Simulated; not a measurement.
Band-structure calculation, with input and output: HfO$_{2}$ (part 2 of 2)

HfO$_{2}$ (3 atoms in the cell); DFT, HSE06, plane waves, PAW, no spin polarisation; cutoff 420 eV, 6×6×6 k-mesh, fixed occupations. The structure was built on a prototype by a generator. The geometry comes from this level: r2SCAN (a point of a series of strains). It belongs to a series of runs on one base structure; here: uniaxial_x strain -1.0%.

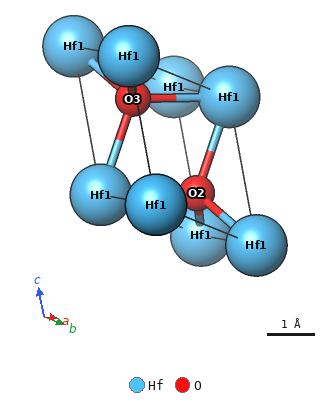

**Figure 1.** The structure as given in the input (ball-and-stick view of the reduced cell, seen at an oblique angle; atoms are numbered from 1 in the order of the input).

File bands.tsv
```
# k_distance	band_0	band_1	band_2	band_3	band_4	band_5	band_6	band_7	band_8	band_9	band_10	band_11	band_12	band_13	band_14	band_15	band_16	band_17	band_18	band_19	band_20	band_21	band_22
# fermi_ev = 15.430595
# lock_threshold_ev = 1e-6
# [0, 0, 0] at k_distance = 0.000000
# [0.5, 0, 0.5] at k_distance = 1.242138
# [0.625, 0.25, 0.625] at k_distance = 1.683523
# [0.375, 0.375, 0.75] at k_distance = 2.449305
# [0.5, 0.5, 0.5] at k_distance = 3.211242
# [0.5, 0.25, 0.75] at k_distance = 4.089566
# [0, 0.5, 0.5] at k_distance = 5.481135
# levels_relative_to = fermi_ev
# free_energy_ev = -16861.623543
# largest_residual_norms_ev = 9.155e-5 3.279e-4 5.652e-4 4.789e-4 3.165e-4 3.278e-4 1.412e-3 2.587e-3 2.524e-3 3.970e-3 1.900e-3 1.843e-3 1.152e-3 6.529e-4 2.636e-3 2.654e-3 1.257e-3 1.502e-3 1.191e-3 1.441e-3 1.172e-3 9.201e-4 1.192e-3
0.000000	-63.702410	-30.836038	-30.829579	-30.829579	-20.654729	-17.625351	-13.585519	-13.584103	-13.584103	-13.522667	-13.522667	-13.522440	-13.266813	-5.999934	-5.978703	-5.978703	-0.798274	-0.798274	-0.662472	5.466626	5.577988	7.456977	12.640085
1.242138	-63.677873	-31.459429	-31.007205	-30.992136	-18.781746	-18.247417	-13.579447	-13.565062	-13.560975	-13.548317	-13.547618	-13.546129	-13.492553	-7.159772	-3.932180	-3.856711	-1.853940	-1.665682	-0.105965	5.363293	7.398137	8.423912	10.011293
1.683523	-63.678316	-31.335845	-31.148366	-30.967319	-18.686292	-18.369558	-13.577132	-13.562889	-13.559098	-13.548737	-13.544052	-13.540752	-13.509156	-6.427062	-4.484470	-3.748741	-2.542304	-1.538248	-0.475169	5.947182	7.278532	8.724191	9.421471
2.449305	-63.678316	-31.335845	-31.148366	-30.967319	-18.686292	-18.369558	-13.577132	-13.562889	-13.559098	-13.548737	-13.544052	-13.540752	-13.509156	-6.427062	-4.484470	-3.748741	-2.542304	-1.538248	-0.475169	5.947182	7.278532	8.724191	9.421471
3.211242	-63.683858	-31.425000	-30.900806	-30.900422	-19.347219	-18.112054	-13.574561	-13.574476	-13.562873	-13.542903	-13.541218	-13.521842	-13.485806	-4.842438	-4.792566	-3.430353	-3.048702	-2.108943	-2.099922	6.309049	6.356441	8.877779	10.622836
4.089566	-63.677879	-31.232591	-31.232591	-31.009912	-18.503648	-18.503648	-13.579686	-13.559414	-13.556071	-13.550363	-13.550363	-13.525226	-13.525226	-5.853559	-5.572626	-2.883751	-2.883751	-1.685422	-0.350595	6.543945	6.919518	8.859268	8.859268
5.481135	-63.677172	-31.460960	-31.002307	-31.002307	-18.844410	-18.205271	-13.577366	-13.563241	-13.563241	-13.549106	-13.544208	-13.544208	-13.492499	-7.162536	-3.902062	-3.902062	-1.806588	-1.806588	0.000000	5.363272	7.394142	8.593833	10.128546
```

File rho_z.tsv
```
# z_ang	rho[e/angstrom^3]
# format = dft-planar-average/11
# lattice	0.000000000	2.529182319	2.529182319
# lattice	2.503890496	0.000000000	2.529182319
# lattice	2.503890496	2.529182319	0.000000000
# sites	3
# site	72	0.000000000	0.000000000	0.000000000
# site	8	1.251945248	1.264591160	1.264591160
# site	8	3.755835744	3.793773479	3.793773479
0.000000	2.654786e0
0.148290	2.532758e0
0.296580	2.217996e0
0.444871	1.825066e0
0.593161	1.457976e0
0.741451	1.167380e0
0.889741	9.518207e-1
1.038031	7.829984e-1
1.186322	6.336061e-1
1.334612	4.957700e-1
1.482902	3.832251e-1
1.631192	3.135569e-1
1.779482	2.910251e-1
1.927773	3.135569e-1
2.076063	3.832251e-1
2.224353	4.957700e-1
2.372643	6.336061e-1
2.520933	7.829984e-1
2.669224	9.518207e-1
2.817514	1.167380e0
2.965804	1.457976e0
3.114094	1.825066e0
3.262384	2.217996e0
3.410675	2.532758e0
```

File v_z.tsv
```
# z_ang	v_es[eV]	v_tot[eV]
# format = dft-planar-average/11
# xc	hse06
# density_cutoff_ev	1680
# datasets	Hf=:simpson_from_first_knot:soft:fock:shift=0	O=:simpson_from_first_knot:soft:fock:shift=0
# lattice	0.000000000	2.529182319	2.529182319
# lattice	2.503890496	0.000000000	2.529182319
# lattice	2.503890496	2.529182319	0.000000000
# sites	3
# site	72	0.000000000	0.000000000	0.000000000
# site	8	1.251945248	1.264591160	1.264591160
# site	8	3.755835744	3.793773479	3.793773479
0.000000	6.605583e0	-5.357791e0
0.148290	6.177396e0	-5.720231e0
0.296580	5.493189e0	-6.172422e0
0.444871	5.174275e0	-6.130177e0
0.593161	5.424324e0	-5.428536e0
0.741451	6.371546e0	-3.967517e0
0.889741	7.984190e0	-1.816036e0
1.038031	1.005750e1	8.684569e-1
1.186322	1.229841e1	3.562749e0
1.334612	1.445690e1	5.951615e0
1.482902	1.640592e1	8.241838e0
1.631192	1.801677e1	1.014642e1
1.779482	1.874501e1	1.093364e1
1.927773	1.801677e1	1.014642e1
2.076063	1.640592e1	8.241838e0
2.224353	1.445690e1	5.951615e0
2.372643	1.229841e1	3.562749e0
2.520933	1.005750e1	8.684569e-1
2.669224	7.984190e0	-1.816036e0
2.817514	6.371546e0	-3.967517e0
2.965804	5.424324e0	-5.428536e0
3.114094	5.174275e0	-6.130177e0
3.262384	5.493189e0	-6.172422e0
3.410675	6.177396e0	-5.720231e0
```

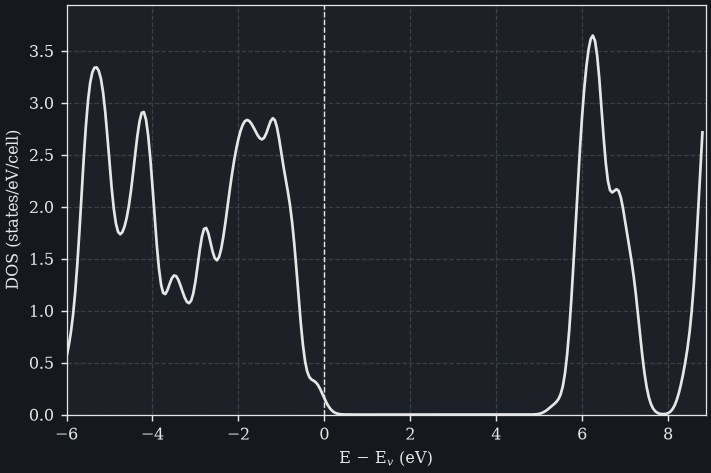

**Figure 2.** Density of states (the curve is built from the levels of the k mesh with Gaussians 0.4 eV wide, which also blur the band edges), with energies from the valence-band top. There is a gap of 5.36 eV on the k-point mesh. Small ripples come from the finite k-point mesh.

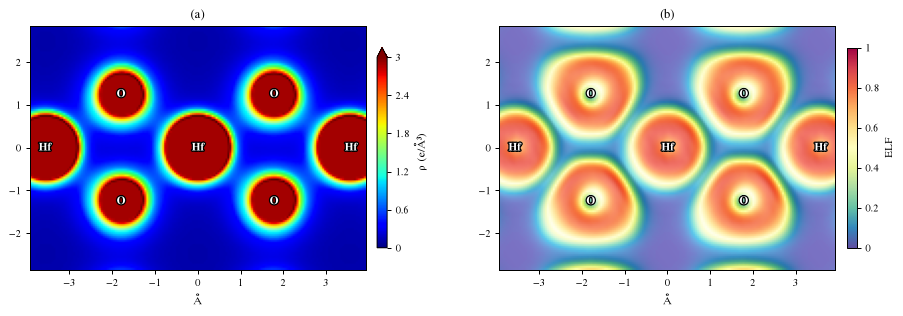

**Figure 3.** (a) valence charge density (pseudo); (b) electron localisation function on the (100) plane of the conventional cell. Hf–O (2.18 Å): ρ is about 0.59 e/Å³ halfway; the ELF peaks at about 0.85 in the valence shell of O, 0.6 Å from its nucleus, and drops to about 0.15 between the two atoms. Away from the nuclei the density in this plane falls to 0.02 e/Å³ at its lowest. The strong features right at Hf lie inside the PAW spheres (semicore, d or f shells) and say nothing about bonding. The plotted fields are those of the smooth pseudo-waves, so they aren't physical inside the PAW spheres.

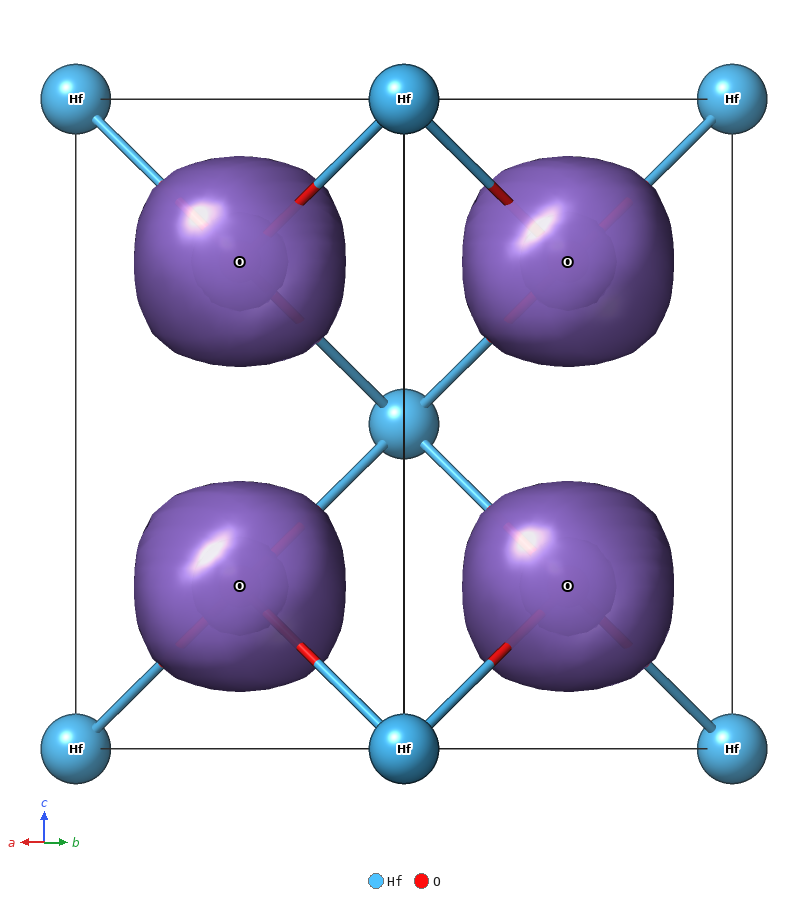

**Figure 4.** Isosurface of the ELF at 0.7 (purple), seen along [110]. Only the valence region is drawn (cores and ρ < 0.01 e/Å³ removed). Sticks mark near contacts. The outline is the cell set on symmetry axes. Along the contacts the grid gives the following. Hf–O (2.18 Å): the ELF peaks at about 0.85 in the valence shell of O, 0.6 Å from its nucleus, and drops to about 0.15 between the two atoms.

The run was set up as follows.

The input
```yaml
crystal:
  lattice:
    - [0.0, 2.5291823192, 2.5291823192]
    - [2.503890496, 0.0, 2.5291823192]
    - [2.503890496, 2.5291823192, 0.0]
  atoms:
    - { symbol: Hf, position: [0.0, 0.0, 0.0] }
    - { symbol: O, position: [0.25, 0.25, 0.25] }
    - { symbol: O, position: [0.75, 0.75, 0.75] }
kpoints:
  mp_grid: { grid: [6, 6, 6] }
  band_path:
    path:
      - [0.0, 0.0, 0.0]
      - [0.5, 0.0, 0.5]
      - [0.625, 0.25, 0.625]
      - [0.375, 0.375, 0.75]
      - [0.5, 0.5, 0.5]
      - [0.5, 0.25, 0.75]
      - [0.0, 0.5, 0.5]
    npoints: 1
hamiltonian:
  xc: hse06
scf:
  occupations: { method: fixed }
  n_extra_bands: 4
output:
  forces: true
  stress: true
  eigenvalues: true
  write_density: true
  write_potential: true
  elf: true
  volumetric_format: npy
```

Launch command:
```bash
dft run input.yaml --threads 4 --pin off --max-ram 4608MiB --backend cpu --events-out ev --progress --plain --runs-dir out
```

Results in brief

```tsv
quantity	value
outcome	converged
space group (tolerance 0.01 Å)	I4/mmm (139)
electrons treated	38
free energy	−16861.6235 eV
Fermi energy	15.431 eV
gap on the k-point mesh	5.36 eV
pressure	2.41 GPa
largest force (length of the vector)	under 0.001 eV/Å
hardware	4 threads of Intel Xeon @ 2.70GHz, 189 GiB of memory available, shared host
wall time	46 s (CPU time 2.4 min)
peak memory	1.2 GiB
```

Notes

The program warns: the exchange loop's threshold is looser than advised for the stress; the SCF threshold is looser than advised for the printed stress. Spin–orbit coupling is left out, which matters for Hf.
